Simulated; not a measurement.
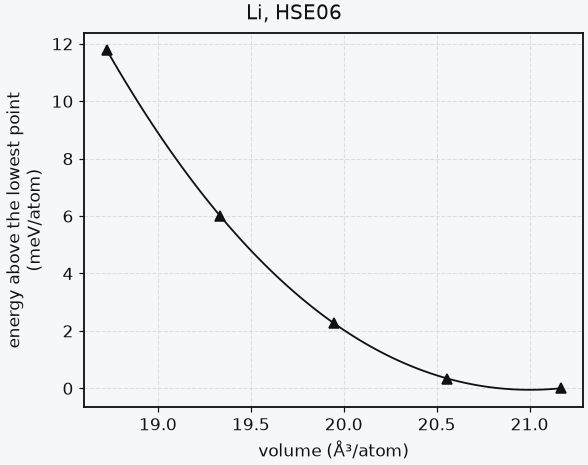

The picture above shows the energy above the lowest point against volume for Li, space group Im-3m (No. 229) (one of a set of cubic test structures, which need not be the stable phase).

Method: equation of state of a cubic crystal from periodic Kohn-Sham density functional theory without spin, third-order Birch-Murnaghan fit to the free energies; pressure corrected for the finite basis (development build). Level: HSE06.

| setting | value |
| --- | --- |
| structure type | bcc |
| atoms in cell | 1 |
| space group number | 229 |
| lattice centring | body-centred primitive |
| k mesh | 6×6×6 |
| occupation method | Fermi–Dirac |
| occupation width | 0.1 eV |
| wave cutoff | 700 eV |
| datasets | hard PAW |
| density tolerance | 1e-10 eV |
| bands | 6 |
| density cutoff ratio | 4 |
| search for lower states | default |
| exchange singularity | regularized |

**How stiff is the solid, and where is its volume at rest?**

A third-order Birch–Murnaghan fit gives V0 = 21.00 Å³/atom, B0 = 13 GPa and B′ = 3.4.

Limits of the calculation: coarse k-mesh, values are not converged in k; pseudopotentials made with PBE, not this functional.
